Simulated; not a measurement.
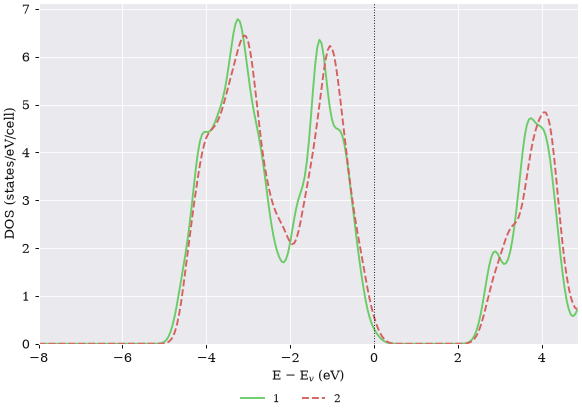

Densities of states of two runs on SrTiO₃, space group P1, 5 atoms in the cell, each from its own valence-band top, built from the levels of each run's k mesh with Gaussians 0.4 eV wide, which blur the band edges.

Input of the base run:

```
crystal:
  lattice:
    - [3.941094, -0.000128, 0.033229]
    - [-0.000128, 3.946389, -0.034099]
    - [0.03338, -0.034254, 3.979944]
  atoms:
    - { symbol: Sr, position: [0.980723, 0.035947, 0.008728] }
    - { symbol: Ti, position: [0.479731, 0.511891, 0.498084] }
    - { symbol: O, position: [0.507002, 0.456737, 0.012677] }
    - { symbol: O, position: [0.508318, 0.99172, 0.501501] }
    - { symbol: O, position: [0.049889, 0.494693, 0.503043] }
kpoints:
  mp_grid: { grid: [5, 5, 5], shift: [0.5, 0.5, 0.5] }
magnetization:
  spin_polarized: false
scf:
  occupations: { method: fermi_dirac, width: 0.0405 }
hamiltonian:
  pseudopotentials: { kind: paw }
  xc: pbe
basis:
  ecutwfc: 420
output:
  forces: true
  stress: true
  eigenvalues: true
```

Command:
```bash
dft run input.yaml --threads 1 --pin off --max-ram 2560MiB --backend cpu --events-out ev --progress --plain --runs-dir out
```

The second run changes kpoints.mp_grid.grid from [5, 5, 5] to [8, 8, 8].

Q: Which curve is the changed run?

A: Curve 2. The base run has a gap of 2.61 eV on its mesh; the changed run has a gap of 2.58 eV on its mesh. The finer mesh has more levels, so its curve is smoother. The free energy rises by 0.1 meV an atom.

On the base run: The structure was built from a prototype or by substitution, so it need not be a known phase. The atoms aren't at rest in this cell (largest force 3.6 eV/Å), so the relaxed material can differ.

Cost: of two timed runs behind this (inputs of 5 atoms), the shorter needed 10 s of wall time and the longer 58 s, on one thread of Arm Neoverse V1. The hosts were shared, so the times are rough. The program was a development build.
